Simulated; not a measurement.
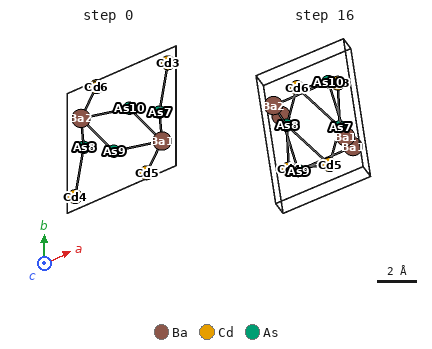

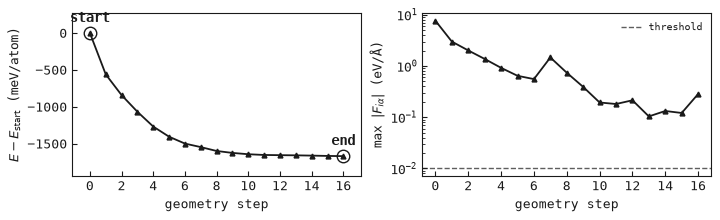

First and last geometry of a relaxation of solid BaCd2As2 (built on the NbSe2Cl2-2 type type), with the history of the run. Style: ball-and-stick. Shown: the cell of the calculation, along the c axis.

All numbers below come from DFT, PBEsol, plane waves, PAW. (plane-wave cutoff 420 eV; k-point mesh 4 × 4 × 4; occupations fermi dirac; smearing width 0.03 eV; no spin polarisation; cell and atoms relaxed; force threshold 0.01 eV/Å; at most 120 steps)

Q: What do the curves and the structures tell?

A: The run was cut off at its time limit before the relaxation converged, so the last structure is only a point on the way. The largest moves relative to the cell, 1.28 Å, are those of As9 and As10. As9 goes along [−3 −2 1]. Largest moves by element: As 1.28 Å, Cd 1.13 Å, Ba 0.43 Å. The drawn cell changes as follows: a 6.627 → 5.506 Å (−16.9 %), b 6.808 → 7.528 Å (+10.6 %), c 7.889 → 8.543 Å (+8.3 %), α 66.4° → 59.8°, β 69.3° → 65.1°, γ 60.9° → 66.9°; the volume changes by −3.3 %. Near-neighbour distances that change, for instance: As7–As8 3.197 → 5.360 Å, As7–As8 (another image) 5.251 → 3.119 Å, Cd5–As7 4.857 → 2.846 Å, Cd3–Cd6 4.822 → 2.997 Å. New near contacts form: Ba1–As9 (4.91 → 3.31 Å), Ba2–As10 (4.91 → 3.31 Å), Cd3–As10 (3.83 → 2.64 Å), Cd4–As9 (3.83 → 2.64 Å). Near contacts open: Ba1–Cd3 (2.74 → 3.58 Å), Ba1–Cd4 (2.73 → 3.56 Å), Ba1–Cd5 (2.72 → 3.87 Å), Ba2–Cd3 (2.73 → 3.56 Å). Among the angles between lasting bonds that change: Ba1–As8–Ba2 107.9° → 72.1°, As7–Ba2–As8 72.1° → 107.9°, As9–Ba2–As10 72.0° → 98.1°. The space group stays P-1 (No. 2). Over 16 geometry steps the energy falls by 1668 meV per atom. Largest force component: 7.6 eV/Å at the start, 0.28 eV/Å at the end. Pressure: 17.15 GPa at the start and 0.61 GPa at the end. Cost: 5.7 min on 4 threads of Intel(R) Xeon(R) Processor @ 2.70GHz (shared host), peak memory 1.3 GiB.
